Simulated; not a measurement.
Tc (Im-3m, No. 229): the input geometry of a calculation; the starting structure was generated, so it need not be a known form of this composition.

```
Tc
1.0
     3.06434    0.00000    0.00000
     0.00000    3.06434    0.00000
     0.00000    0.00000    3.06434
Tc
2
Direct
  0.00000 0.00000 0.00000
  0.50000 0.50000 0.50000
```

### What will a Z-contrast image along [210] show? The image is simulated as a sum over atoms of Z^1.7, blurred by a 0.69 Å probe (no channelling). The probe carries 25 % of its weight in a tail 2.5 times as wide. Shot noise was added.

The columns repeat on a centred rectangular net of 1.37 × 3.06 Å (plane group c2mm). All columns are alike (Tc). The shortest distance between visible columns is 1.37 Å in projection. Along the beam the structure repeats every 6.85 Å (by the cell; the image doesn't show it).

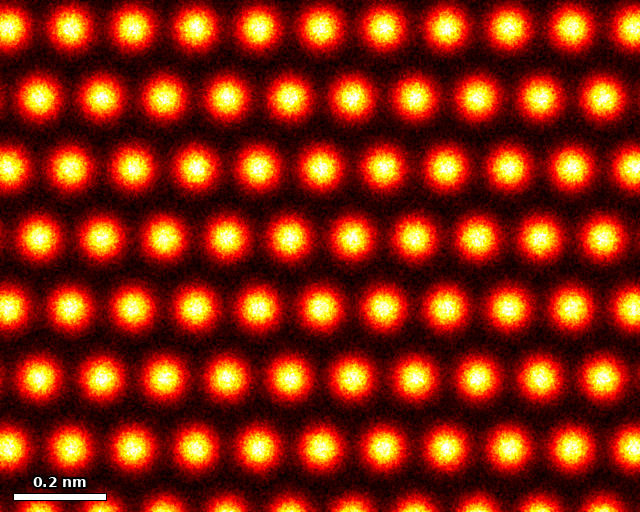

The simulated image.

The r2SCAN single point behind this took 13 s of wall time on 2 threads (processor not recorded). The program was a development build.
